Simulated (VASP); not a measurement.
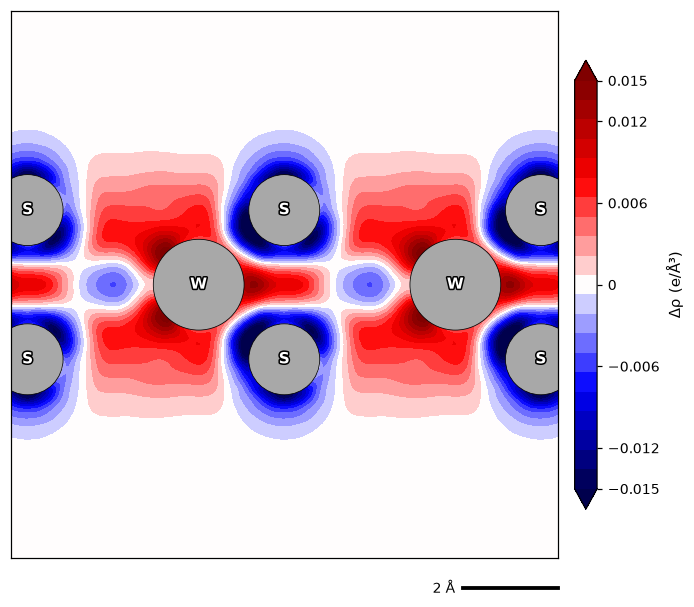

WS2. Difference of the valence pseudo-densities of two functionals at the same geometry, on the (110) plane of the calculation cell, a cut from vacuum to vacuum: PBEsol less r2SCAN.

Both computed with VASP (plane waves, PAW), on the same k-point mesh. Grey discs cover the atomic cores.

```cif
data_structure
_symmetry_space_group_name_H-M 'P 1'
_symmetry_Int_Tables_number 1
_cell_length_a 3.1247
_cell_length_b 3.1247
_cell_length_c 19.1400
_cell_angle_alpha 90.000
_cell_angle_beta 90.000
_cell_angle_gamma 120.000
_cell_volume 161.84
loop_
_atom_site_label
_atom_site_type_symbol
_atom_site_fract_x
_atom_site_fract_y
_atom_site_fract_z
_atom_site_occupancy
S1 S 0.66667 0.33333 0.41781 1
S2 S 0.66667 0.33333 0.58219 1
W1 W 0.33333 0.66667 0.50000 1
```

Question: Where does the change of functional move the electrons?

Answer: Against r2SCAN, PBEsol gives less density around S (−0.010 e/Å³ on average at 0.9 Å from the nucleus), more density around W (+0.006 e/Å³ on average at 1.1 Å from the nucleus) and a change of −0.005 e/Å³ at the midpoint of W–S.

Of two timed runs behind this, the shorter took 39 s of wall time and the longer 4.3 min, on one MPI rank of Intel Xeon 6975P-C (Granite Rapids). Launch command: `mpirun -np 1 vasp_std > vasp.out`. The hosts were shared with other jobs, which can slow a run.
